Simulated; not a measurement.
Run report: ZrO2, band-structure calculation (part 2 of 2)

ZrO2 (P4₂/mnm, 6 atoms in the cell); DFT, r2SCAN with spin-orbit coupling, plane waves, PAW; cutoff 500 eV, 6×6×8 k-mesh, fixed occupations. The structure was built on a prototype by a generator. The geometry comes from this level: r2SCAN (a point of a series of strains). It belongs to a series of runs on one base structure; here: uniaxial_z strain -3.0%.

Geometry of the input (Å; fractional positions):
```
4.8678  0.0000  0.0000
0.0000  4.8678  0.0000
0.0000  0.0000  3.1595
Zr 0.0000  0.0000  0.0000
Zr 0.5000  0.5000  0.5000
O  0.3040  0.3040  0.0000
O  0.1960  0.8040  0.5000
O  0.8040  0.1960  0.5000
O  0.6960  0.6960  0.0000
```

### Output, continued
```
  k-point 2: bands = ["-39.7902", "-39.7902", "-39.7616", "-39.7616", "-18.6270", "-18.6270", "-18.4144", "-18.4144", "-17.0185", "-17.0185", "-17.0114", "-17.0114", "-16.8189", "-16.8189", "-16.5645", "-16.5645", "-8.4239", "-8.4239", "-8.1588", "-8.1588", "-7.8181", "-7.8181", "-7.7107", "-7.7107", "4.6643", "4.6643", "5.0537", "5.0537", "5.3046", "5.3046", "5.5013", "5.5013", "5.5383", "5.5383", "6.4178", "6.4178", "6.9388", "6.9388", "7.6433", "7.6433", "7.6512", "7.6512", "7.9641", "7.9641", "8.0550", "8.0550", "8.5787", "8.5787", "13.9295", "13.9295", "14.0538", "14.0538", "14.5424", "14.5424", "14.6285", "14.6285", "14.6531", "14.6531"]
  k-point 49: bands = ["-39.7381", "-39.7381", "-39.7381", "-39.7381", "-18.6924", "-18.6924", "-18.6924", "-18.6924", "-17.1711", "-17.1711", "-17.1711", "-17.1711", "-16.6705", "-16.6705", "-16.6705", "-16.6705", "-8.3576", "-8.3576", "-8.3576", "-8.3576", "-7.6016", "-7.6016", "-7.6016", "-7.6016", "5.1749", "5.1749", "5.1749", "5.1749", "5.5607", "5.5607", "5.5607", "5.5607", "5.9959", "5.9959", "5.9959", "5.9959", "6.8821", "6.8821", "6.8821", "6.8821", "7.8996", "7.8996", "7.8996", "7.8996", "8.5712", "8.5712", "8.5712", "8.5712", "14.1425", "14.1425", "14.1425", "14.1425", "14.8388", "14.8388", "14.8388", "14.8388", "15.6202", "15.6202"]
```

### File rho_z.tsv
```
# z_ang	rho[e/angstrom^3]	m_x[e/angstrom^3]	m_y[e/angstrom^3]	m_z[e/angstrom^3]	m_norm[e/angstrom^3]
# format = dft-planar-average/11
# lattice	4.867774755	0.000000000	0.000000000
# lattice	0.000000000	4.867774755	0.000000000
# lattice	0.000000000	0.000000000	3.159478842
# sites	6
# site	40	0.000000000	0.000000000	0.000000000
# site	40	2.433887378	2.433887378	1.579739421
# site	8	1.479588936	1.479588936	0.000000000
# site	8	0.954298442	3.913476313	1.579739421
# site	8	3.913476313	0.954298442	1.579739421
# site	8	3.388185820	3.388185820	0.000000000
0.000000	9.432935e-1	0.000000e0	0.000000e0	0.000000e0	0.000000e0
0.131645	9.052094e-1	0.000000e0	0.000000e0	0.000000e0	0.000000e0
0.263290	7.959761e-1	0.000000e0	0.000000e0	0.000000e0	0.000000e0
0.394935	6.402880e-1	0.000000e0	0.000000e0	0.000000e0	0.000000e0
0.526580	4.856808e-1	0.000000e0	0.000000e0	0.000000e0	0.000000e0
0.658225	3.779756e-1	0.000000e0	0.000000e0	0.000000e0	0.000000e0
0.789870	3.403387e-1	0.000000e0	0.000000e0	0.000000e0	0.000000e0
0.921515	3.779756e-1	0.000000e0	0.000000e0	0.000000e0	0.000000e0
1.053160	4.856808e-1	0.000000e0	0.000000e0	0.000000e0	0.000000e0
1.184805	6.402880e-1	0.000000e0	0.000000e0	0.000000e0	0.000000e0
1.316450	7.959761e-1	0.000000e0	0.000000e0	0.000000e0	0.000000e0
1.448094	9.052094e-1	0.000000e0	0.000000e0	0.000000e0	0.000000e0
1.579739	9.432935e-1	0.000000e0	0.000000e0	0.000000e0	0.000000e0
1.711384	9.052094e-1	0.000000e0	0.000000e0	0.000000e0	0.000000e0
1.843029	7.959761e-1	0.000000e0	0.000000e0	0.000000e0	0.000000e0
1.974674	6.402880e-1	0.000000e0	0.000000e0	0.000000e0	0.000000e0
2.106319	4.856808e-1	0.000000e0	0.000000e0	0.000000e0	0.000000e0
2.237964	3.779756e-1	0.000000e0	0.000000e0	0.000000e0	0.000000e0
2.369609	3.403387e-1	0.000000e0	0.000000e0	0.000000e0	0.000000e0
2.501254	3.779756e-1	0.000000e0	0.000000e0	0.000000e0	0.000000e0
2.632899	4.856808e-1	0.000000e0	0.000000e0	0.000000e0	0.000000e0
2.764544	6.402880e-1	0.000000e0	0.000000e0	0.000000e0	0.000000e0
2.896189	7.959761e-1	0.000000e0	0.000000e0	0.000000e0	0.000000e0
3.027834	9.052094e-1	0.000000e0	0.000000e0	0.000000e0	0.000000e0
```

### File v_z.tsv
```
# z_ang	v_es[eV]	v_tot[eV]	b_x[eV]	b_y[eV]	b_z[eV]
# format = dft-planar-average/11
# xc	r2scan
# density_cutoff_ev	2000
# datasets	Zr=:simpson_from_first_knot:soft:shift=0	O=:simpson_from_first_knot:soft:shift=0
# lattice	4.867774755	0.000000000	0.000000000
# lattice	0.000000000	4.867774755	0.000000000
# lattice	0.000000000	0.000000000	3.159478842
# sites	6
# site	40	0.000000000	0.000000000	0.000000000
# site	40	2.433887378	2.433887378	1.579739421
# site	8	1.479588936	1.479588936	0.000000000
# site	8	0.954298442	3.913476313	1.579739421
# site	8	3.913476313	0.954298442	1.579739421
# site	8	3.388185820	3.388185820	0.000000000
0.000000	9.655285e-1	-1.159467e1	0.000000e0	0.000000e0	0.000000e0
0.131645	1.413219e0	-1.108626e1	0.000000e0	0.000000e0	0.000000e0
0.263290	2.661675e0	-9.531248e0	0.000000e0	0.000000e0	0.000000e0
0.394935	4.411146e0	-7.208728e0	0.000000e0	0.000000e0	0.000000e0
0.526580	6.379605e0	-4.574704e0	0.000000e0	0.000000e0	0.000000e0
0.658225	8.055232e0	-2.376539e0	0.000000e0	0.000000e0	0.000000e0
0.789870	8.683915e0	-1.563671e0	0.000000e0	0.000000e0	0.000000e0
0.921515	8.055232e0	-2.376539e0	0.000000e0	0.000000e0	0.000000e0
1.053160	6.379605e0	-4.574704e0	0.000000e0	0.000000e0	0.000000e0
1.184805	4.411146e0	-7.208728e0	0.000000e0	0.000000e0	0.000000e0
1.316450	2.661675e0	-9.531248e0	0.000000e0	0.000000e0	0.000000e0
1.448094	1.413219e0	-1.108626e1	0.000000e0	0.000000e0	0.000000e0
1.579739	9.655285e-1	-1.159467e1	0.000000e0	0.000000e0	0.000000e0
1.711384	1.413219e0	-1.108626e1	0.000000e0	0.000000e0	0.000000e0
1.843029	2.661675e0	-9.531248e0	0.000000e0	0.000000e0	0.000000e0
1.974674	4.411146e0	-7.208728e0	0.000000e0	0.000000e0	0.000000e0
2.106319	6.379605e0	-4.574704e0	0.000000e0	0.000000e0	0.000000e0
2.237964	8.055232e0	-2.376539e0	0.000000e0	0.000000e0	0.000000e0
2.369609	8.683915e0	-1.563671e0	0.000000e0	0.000000e0	0.000000e0
2.501254	8.055232e0	-2.376539e0	0.000000e0	0.000000e0	0.000000e0
2.632899	6.379605e0	-4.574704e0	0.000000e0	0.000000e0	0.000000e0
2.764544	4.411146e0	-7.208728e0	0.000000e0	0.000000e0	0.000000e0
2.896189	2.661675e0	-9.531248e0	0.000000e0	0.000000e0	0.000000e0
3.027834	1.413219e0	-1.108626e1	0.000000e0	0.000000e0	0.000000e0
```

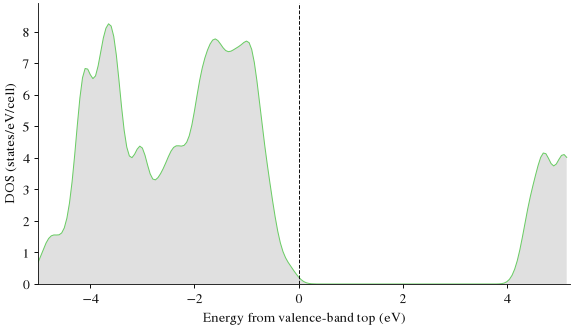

Fig. 1: Density of states (the curve is built from the levels of the k mesh with Gaussians 0.3 eV wide, which also blur the band edges), with energies from the valence-band top. There is a gap of 4.19 eV on the k-point mesh. Small ripples come from the finite k-point mesh.

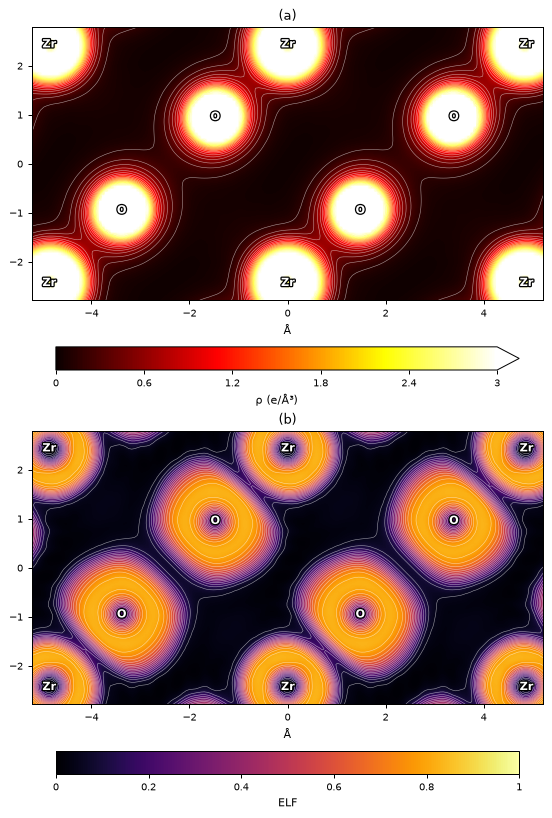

Fig. 2: (a) valence electron density; (b) ELF on the (001) plane of the conventional cell. Atoms in the plane: Zr and O. Zr–O (2.09 Å): ρ is about 0.67 e/Å³ halfway; the ELF peaks at about 0.80 in the valence shell of O, 0.6 Å from its nucleus, and drops to about 0.20 between the two atoms. Away from the nuclei the density in this plane falls to 0.03 e/Å³ at its lowest. The strong features right at Zr lie inside the PAW spheres (semicore, d or f shells) and say nothing about bonding. The plotted fields are those of the smooth pseudo-waves, so they aren't physical inside the PAW spheres.

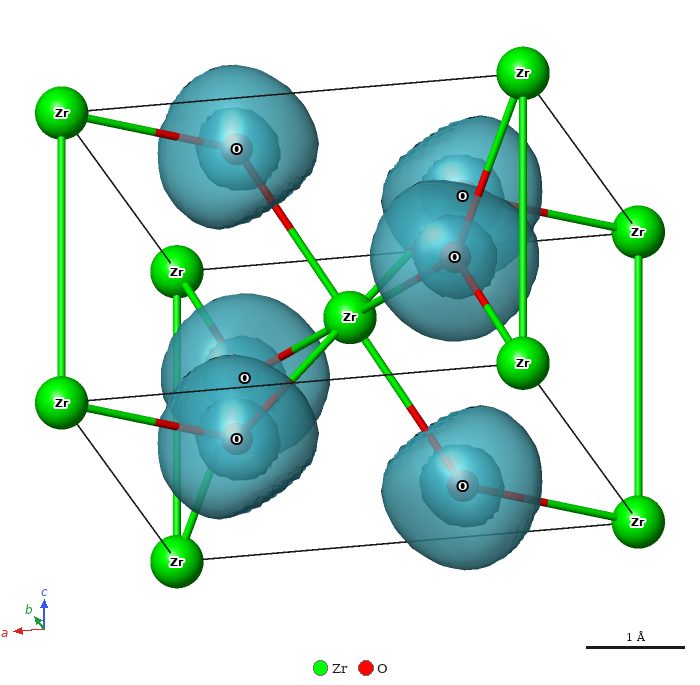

Fig. 3: Isosurface of the electron localisation function at 0.75 (cyan), seen at an oblique angle. Core shells and regions of very low density are left out. Sticks mark near contacts. The outline is the cell set on symmetry axes. Values along some short contacts: Zr–O (2.08 Å): the ELF peaks at about 0.80 in the valence shell of O, 0.6 Å from its nucleus, and drops to about 0.20 between the two atoms. Zr–Zr (3.16 Å): the ELF is about 0.10 at the midpoint.

The run behind this (6 atoms in its input) took 13 s of wall time on one NVIDIA H100 GPU, with 2 threads of AMD EPYC 7R13 (Zen 3). The host was shared with other jobs. The program was a development build.
